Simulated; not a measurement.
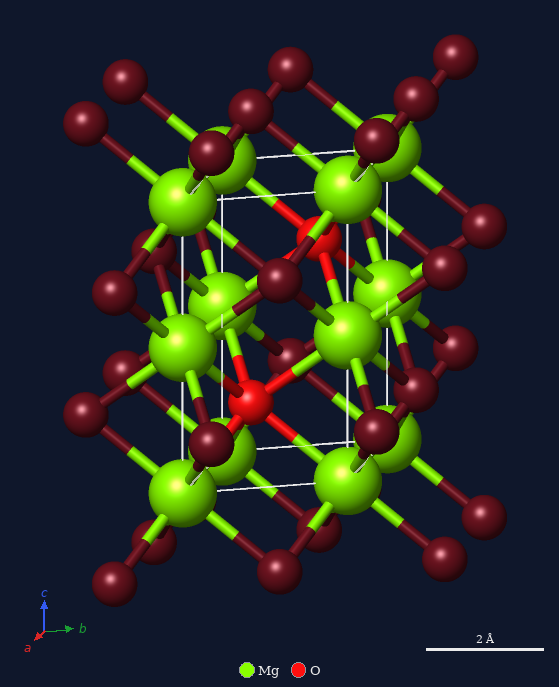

A ball-and-stick rendering, viewed slightly off an axis. The parallelepiped is the simulation cell. Atoms of adjacent cells appear where they bond to atoms in the box, in fainter colours.

```xyz
4
Lattice="2.9580 0.0000 0.0000 -1.4790 2.5617 0.0000 0.0000 0.0000 5.1562" Properties=species:S:1:pos:R:3 pbc="T T T"
Mg    1.4790    2.5617    5.1562
Mg    1.4790    2.5617    2.5781
O     0.0000    1.7078    3.8671
O     1.4790    0.8539    1.2890
```

The numbers come from an electronic-structure code, DFT PBE, scalar-relativistic, plane waves, PAW, using E_cut = 420 eV, a 12×12×6 k-point grid, Gaussian smearing of 0.02 eV, no spin polarisation.

Q: What are the atomic charges by Bader's partition?

A: Mg +1.71 e; O -1.71 e.

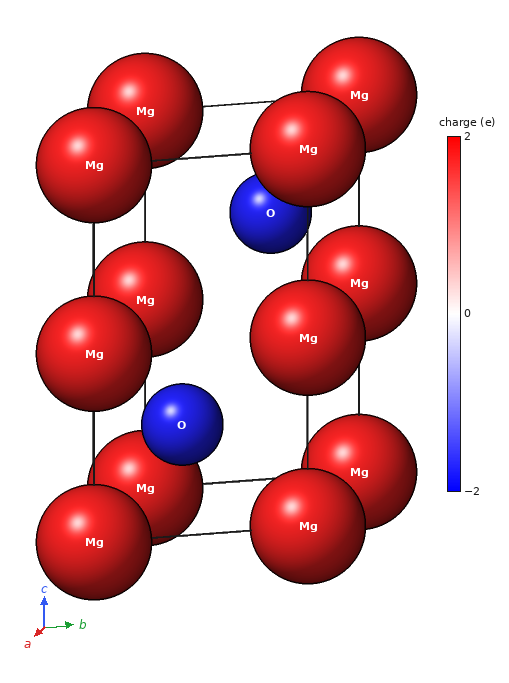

The atoms coloured by those charges.

The cell started as a random cell made by a generator, so it need not be a real form of the compound. Earlier steps of the study may have refined or changed the cell and positions. It was run through an electronic-structure code as a DFT input.

The PBE single point behind this (4 atoms in its input) took 26 s of wall time on one thread of Arm Neoverse V1, with a peak memory of 0.34 GiB. Command: `dft run input.yaml --threads 1 --pin off --max-ram 2048MiB --backend cpu --events-out ev --progress --plain --runs-dir out`. The host was shared, so the time is rough. The program was a development build.
